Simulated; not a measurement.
Read the following structure.

```xyz
8
Lattice="6.1911 0.0000 0.0000 0.0000 6.1911 0.0000 0.0000 0.0000 6.1911" Properties=species:S:1:pos:R:3 pbc="T T T"
La    3.0956    0.0000    0.0000
P     0.0000    0.0000    0.0000
La    3.0956    3.0956    3.0956
P     0.0000    3.0956    3.0956
La    0.0000    0.0000    3.0956
P     3.0956    0.0000    3.0956
La    0.0000    3.0956    0.0000
P     3.0956    3.0956    0.0000
```

> What does this file describe?

The stoichiometry is LaP. The atoms follow space group Fm-3m (No. 225); the Bravais lattice is face-centred cubic. It belongs to the family called rock salt (NaCl type). With Z = 4, the cell contains 4 La, 4 P. The La atoms are each bonded to six P in an octahedral arrangement at 3.10 Å. Each P is bonded to six La in an octahedral arrangement at 3.10 Å. The bonds build a three-dimensional framework.

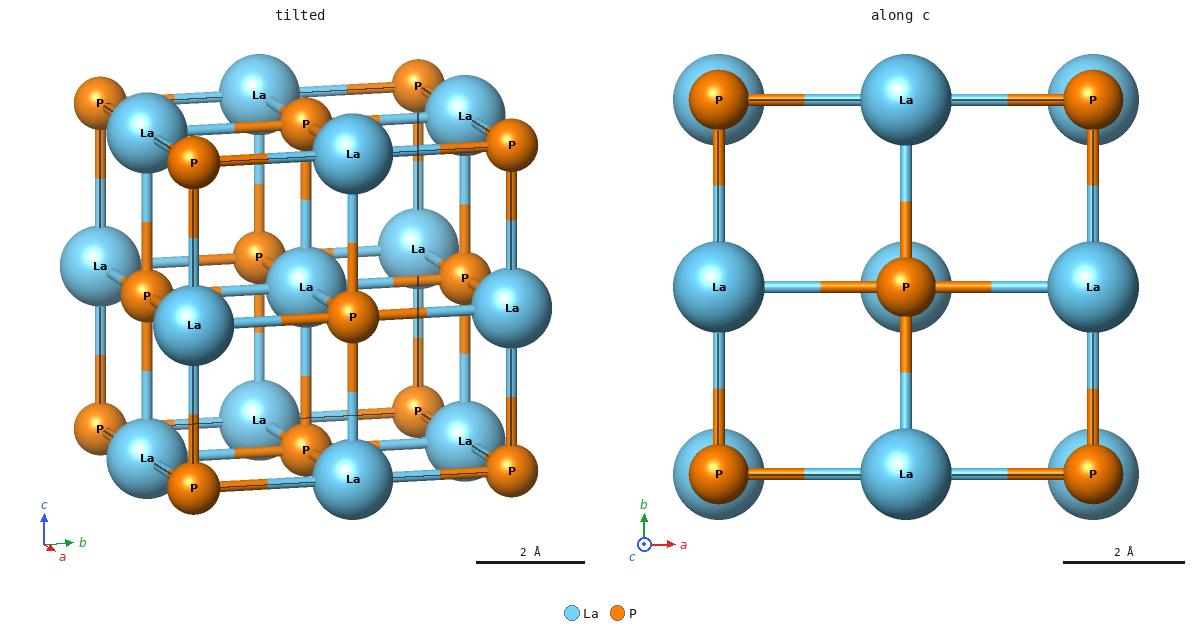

View slightly off an axis and along the c axis, drawn as a ball-and-stick model. The lines enclose the conventional unit cell; boundary atoms appear with their images. Colours: lanthanum blue, phosphorus orange.

Provenance: a structure type known for this compound. The cell was then strained or its atoms displaced on purpose. It was the input of a calculation with the program.

At this level of theory the cell isn't at rest (stretched, at -4 GPa), so its distances can differ from those at equilibrium, the more so the softer the solid.

The PBE single point behind this (2 atoms in its input) took 2 s of wall time on 2 threads of Arm Neoverse N1, with a peak memory of 0.34 GiB. The command was `dft run input.yaml --threads 2 --pin off --max-ram 3072MiB --backend cpu --events-out ev --progress --plain --runs-dir out`. The host was shared with other jobs. The program was a development build.
